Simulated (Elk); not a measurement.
## ZnCu3: density-of-states calculation (part 1 of 2)

- system: ZnCu3 (defect cell, 4 atoms in the cell)
- method: DFT, LDA (Perdew-Wang), all-electron APW+lo, Dirac cores, scalar-relativistic bands, no spin polarisation (Elk 11.2.3 (patched build))

It belongs to a series of runs on one base structure; here: atom 1 (Cu) replaced by Zn.

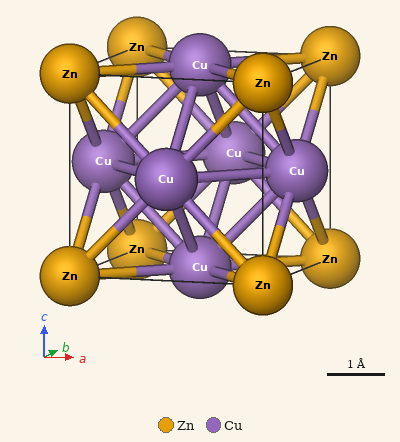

*The input geometry (ball-and-stick view of the cell of the calculation, seen slightly off an axis).*

Near neighbours in the crystal (not all of them lie inside the picture): Zn has 12 Cu at 2.57 Å; Cu has 8 Cu at 2.57 Å and 4 Zn at 2.57 Å.

### Input file (elk.in)
```
tasks
  0
  10

xctype
  3

rgkmax
  7.0

gmaxvr
  12.0

lmaxapw
  8

lmaxo
  6

lmaxi
  3

nrmtscf
  1.5

nempty
  10

epspot
  1e-06

epsengy
  1e-05

maxscl
  120

lradstp
  4

swidth
  0.003

sppath
  './'

avec
  6.85816873237 0.00000000000 0.00000000000
  0.00000000000 6.85816873237 0.00000000000
  0.00000000000 0.00000000000 6.85816873237

atoms
  2
  'Zn.in'
  1
  0.000000000000 0.000000000000 0.000000000000   0.000 0.000 0.000
  'Cu.in'
  3
  0.500000000000 0.500000000000 0.000000000000   0.000 0.000 0.000
  0.500000000000 0.000000000000 0.500000000000   0.000 0.000 0.000
  0.000000000000 0.500000000000 0.500000000000   0.000 0.000 0.000

ngridk
  7 7 7

wplot
  150 100 1
  -0.45 0.75
```

### Species file Zn.in
```
 'Zn'                                       : spsymb
 'zinc'                                     : spname
  -30.0000                                  : spzn
   119233.3130                              : spmass
  0.365148E-06    2.3000    37.9880    500    : rminsp, rmt, rmaxsp, nrmt
  10                                        : nstsp
   1   0   1   2.00000  T                   : nsp, lsp, ksp, occsp, spcore
   2   0   1   2.00000  T
   2   1   1   2.00000  T
   2   1   2   4.00000  T
   3   0   1   2.00000  T
   3   1   1   2.00000  F
   3   1   2   4.00000  F
   3   2   2   4.00000  F
   3   2   3   6.00000  F
   4   0   1   2.00000  F
   1                                        : apword
    0.1500   0  F                           : apwe0, apwdm, apwve
   0                                        : nlx
   5                                        : nlorb
   0   2                                    : lorbl, lorbord
    0.1500   0  F                           : lorbe0, lorbdm, lorbve
    0.1500   1  F
   1   2                                    : lorbl, lorbord
    0.1500   0  F                           : lorbe0, lorbdm, lorbve
    0.1500   1  F
   2   2                                    : lorbl, lorbord
    0.1500   0  F                           : lorbe0, lorbdm, lorbve
    0.1500   1  F
   1   2                                    : lorbl, lorbord
    0.1500   0  F                           : lorbe0, lorbdm, lorbve
   -3.0221   0  T
   2   2                                    : lorbl, lorbord
    0.1500   0  F                           : lorbe0, lorbdm, lorbve
   -0.3778   0  T
```

### Species file Cu.in
```
 'Cu'                                       : spsymb
 'copper'                                   : spname
  -29.0000                                  : spzn
   115837.2717                              : spmass
  0.371391E-06    2.3000    42.9740    500    : rminsp, rmt, rmaxsp, nrmt
  10                                        : nstsp
   1   0   1   2.00000  T                   : nsp, lsp, ksp, occsp, spcore
   2   0   1   2.00000  T
   2   1   1   2.00000  T
   2   1   2   4.00000  T
   3   0   1   2.00000  T
   3   1   1   2.00000  F
   3   1   2   4.00000  F
   3   2   2   4.00000  F
   3   2   3   6.00000  F
   4   0   1   1.00000  F
   1                                        : apword
    0.1500   0  F                           : apwe0, apwdm, apwve
   0                                        : nlx
   5                                        : nlorb
   0   2                                    : lorbl, lorbord
    0.1500   0  F                           : lorbe0, lorbdm, lorbve
    0.1500   1  F
   1   2                                    : lorbl, lorbord
    0.1500   0  F                           : lorbe0, lorbdm, lorbve
    0.1500   1  F
   2   2                                    : lorbl, lorbord
    0.1500   0  F                           : lorbe0, lorbdm, lorbve
    0.1500   1  F
   1   2                                    : lorbl, lorbord
    0.1500   0  F                           : lorbe0, lorbdm, lorbve
   -2.6152   0  T
   2   2                                    : lorbl, lorbord
    0.1500   0  F                           : lorbe0, lorbdm, lorbve
   -0.1918   0  T
```

Hardware: 1 thread of Intel Xeon (Granite Rapids), 64 GiB of memory available, shared host.

Command:
```bash
OMP_NUM_THREADS=1 elk
```

### Standard output
```
┌─────────────────────────────────┐
│ Elk code version 11.2.3 started │
└─────────────────────────────────┘

┌──────────────────┐
│ Current task : 0 │
└──────────────────┘

Warning(gndstate): core states of species 1 leak from the muffin-tin :   0.1538732066E-03

Warning(gndstate): core states of species 2 leak from the muffin-tin :   0.2897619332E-03

┌───────────────────┐
│ Current task : 10 │
└───────────────────┘

Info(writedos):
 Total density of states written to TDOS.OUT

 Partial density of states written to PDOS_Sss_Aaaaa.OUT
 for all species and atoms

 Spin-quantisation axis :    0.000000000       0.000000000       1.000000000

 Eigenvalues of a random matrix symmetrised with the site
 symmetries in the Yₗₘ basis written to ELMIREP.OUT for all
 species and atoms. Degenerate eigenvalues correspond to
 irreducible representations of each site symmetry group

 Interstitial density of states written to IDOS.OUT

 Fermi energy is at zero in plots

 DOS units are states/Hartree/unit cell

┌──────────────────┐
│ Elk code stopped │
└──────────────────┘
```

### INFO.OUT (set-up, first and last loops)
```
┌─────────────────────────┐
│ Elk code version 11.2.3 │
└─────────────────────────┘

All units are atomic (Hartree, Bohr, etc.)

┌─────────────────────────────────────────────────┐
│ Ground-state run starting from atomic densities │
└─────────────────────────────────────────────────┘

Lattice vectors :
   6.858168732       0.000000000       0.000000000
   0.000000000       6.858168732       0.000000000
   0.000000000       0.000000000       6.858168732

Reciprocal lattice vectors :
  0.9161607934       0.000000000       0.000000000
   0.000000000      0.9161607934       0.000000000
   0.000000000       0.000000000      0.9161607934

Unit cell volume      :    322.5703888
Brillouin zone volume :   0.7689801111

Muffin-tin inner radius fraction :   0.1000000000E-01

Nuclei treated as point charges

Species : 1 (Zn)
 parameters loaded from : Zn.in
 name : zinc
 nuclear charge    :   -30.00000000
 electronic charge :    30.00000000
 atomic mass :    119233.3130
 muffin-tin radius :    2.300000000
 number of radial points in muffin-tin :    749
 inner part over the whole radius :   0.9676710731E-02
 number on inner part of muffin-tin    :    533
 approximate nuclear radius :   0.7484757725E-04
 number of mesh points to nuclear radius :    268
 atomic positions (lattice), magnetic fields (Cartesian) :
  1 :   0.00000000  0.00000000  0.00000000    0.00000000  0.00000000  0.00000000

Species : 2 (Cu)
 parameters loaded from : Cu.in
 name : copper
 nuclear charge    :   -29.00000000
 electronic charge :    29.00000000
 atomic mass :    115837.2717
 muffin-tin radius :    2.300000000
 number of radial points in muffin-tin :    749
 inner part over the whole radius :   0.9724198455E-02
 number on inner part of muffin-tin    :    533
 approximate nuclear radius :   0.7406004541E-04
 number of mesh points to nuclear radius :    267
 atomic positions (lattice), magnetic fields (Cartesian) :
  1 :   0.50000000  0.50000000  0.00000000    0.00000000  0.00000000  0.00000000
  2 :   0.50000000  0.00000000  0.50000000    0.00000000  0.00000000  0.00000000
  3 :   0.00000000  0.50000000  0.50000000    0.00000000  0.00000000  0.00000000

Total number of atoms per unit cell :    4
Total muffin-tin volume :    203.8600417
 ratio of muffin-tin to unit cell volume :   0.6319862230

Spin treatment :
 spin-unpolarised

Number of Bravais lattice symmetries :   48
Number of crystal symmetries         :   48
Crystal has inversion symmetry
Real symmetric eigensolver will be used

k-point grid :      7     7     7
k-point offset :    0.000000000       0.000000000       0.000000000
k-point set is reduced with full crystal symmetry group
Total number of k-points :       20

Muffin-tin radius times maximum |G+k| :    7.000000000
 using average radius
Maximum |G+k| for APW functions       :    3.043478261
Maximum (1/2)|G+k|²                   :    4.631379962
Maximum |G| for potential and density :    12.00000000
Constant for pseudocharge density :    7
 order of it for each species :   14  14
 order of it for pair densities of each species (exact exchange by exxq0 0: 14) :   10  10
Radial integration step length :    4

G-vector grid sizes :     27    27    27
Number of G-vectors :     9435

Maximum angular momentum used for
 APW functions            :    8
 outer part of muffin-tin :    6
 inner part of muffin-tin :    3

Total nuclear charge    :   -117.0000000
Total core charge       :    48.00000000
Total valence charge    :    69.00000000
Total excess charge     :    0.000000000
Total electronic charge :    117.0000000

Effective Wigner radius, rₛ :   0.8698612986

Number of empty states         :     40
Total number of valence states :     75
Total number of core states    :     48

Third-order local-orbitals added for an l without core states : T
Total number of local-orbitals :     88

Exchange-correlation functional :      3     0     0
 Perdew-Wang/Ceperley-Alder, Phys. Rev. B 45, 13244 (1992)
 gradient requirement :    0
 local density approximation (LDA)

Smearing type :    3
 Fermi-Dirac
Smearing width :   0.3000000000E-02
Effective electronic temperature (K) :    947.3250744

Mixing type :    3
 Broyden mixing, J. Phys. A: Math. Gen. 17, L317 (1984)

Kohn-Sham potential initialised from atomic data

┌──────────────────────────────┐
│ Self-consistent loop started │
└──────────────────────────────┘

┌─────────────────┐
│ Loop number : 1 │
└─────────────────┘

Energies :
 Fermi                       :     0.20685359066306
 sum of occupied eigenvalues :     -3865.8155456676
 electron kinetic            :      6836.8380337858
 core electron kinetic       :      6095.5482896504
 Coulomb                     :     -13325.864603420
 Coulomb potential           :     -10396.067908344
 nuclear-nuclear             :     -1144.0543324083
 electron-nuclear            :     -14008.853861124
 Hartree                     :      1827.0435901122
 Madelung                    :     -8127.8306492480
 xc potential                :     -306.58567110956
 exchange                    :     -251.24660435540
 correlation                 :     -10.306522377199
 electron entropic           :    -0.15009458518734E-02
 total energy                :     -6750.5811973126

Charges :
 core                        :    48.00000000
 valence                     :    69.00000000
 interstitial                :    4.610694769
 muffin-tins (core leakage)
  species : 1 (Zn)
   atom 1                    :    29.04674864     (  0.1649718802E-03)
  species : 2 (Cu)
   atom 1                    :    27.78085220     (  0.3263478557E-03)
   atom 2                    :    27.78085220     (  0.3263478557E-03)
   atom 3                    :    27.78085220     (  0.3263478557E-03)
 total in muffin-tins        :    112.3893052
 total calculated charge     :    116.9981383
 total charge                :    117.0000000
 error                       :   0.1861703685E-02

┌─────────────────┐
│ Loop number : 2 │
└─────────────────┘

Energies :
 Fermi                       :     0.20490392489985
 sum of occupied eigenvalues :     -3866.1635515397
 electron kinetic            :      6840.3160985334
 core electron kinetic       :      6097.0302623096
 Coulomb                     :     -13327.267042144
 Coulomb potential           :     -10395.354146493
 nuclear-nuclear             :     -1144.0543324083
 electron-nuclear            :     -14012.370893888
 Hartree                     :      1829.1581841520
 Madelung                    :     -8129.5899688978
 xc potential                :     -311.12550358006
 exchange                    :     -251.36827072442
 correlation                 :     -10.309847749044
 electron entropic           :    -0.14339531618808E-02
 total energy                :     -6748.6304960376

Charges :
 core                        :    48.00000000
 valence                     :    69.00000000
 interstitial                :    4.572946298
 muffin-tins (core leakage)
  species : 1 (Zn)
   atom 1                    :    29.03193763     (  0.1647638393E-03)
  species : 2 (Cu)
   atom 1                    :    27.79837202     (  0.3245755467E-03)
   atom 2                    :    27.79837202     (  0.3245755467E-03)
   atom 3                    :    27.79837202     (  0.3245755467E-03)
 total in muffin-tins        :    112.4270537
 total calculated charge     :    116.9981446
 total charge                :    117.0000000
 error                       :   0.1855366038E-02

RMS change in Kohn-Sham potential (target) :   0.4208945750     (  0.1000000000E-05)
Absolute change in total energy (target)   :    1.950701275     (  0.1000000000E-04)

[... loops left out ...]
```

The Elk run behind this (4 atoms in its input) needed 28 s of wall time on one thread of Intel Xeon 6975P-C (Granite Rapids). The machine was shared with other jobs, which can slow a run.
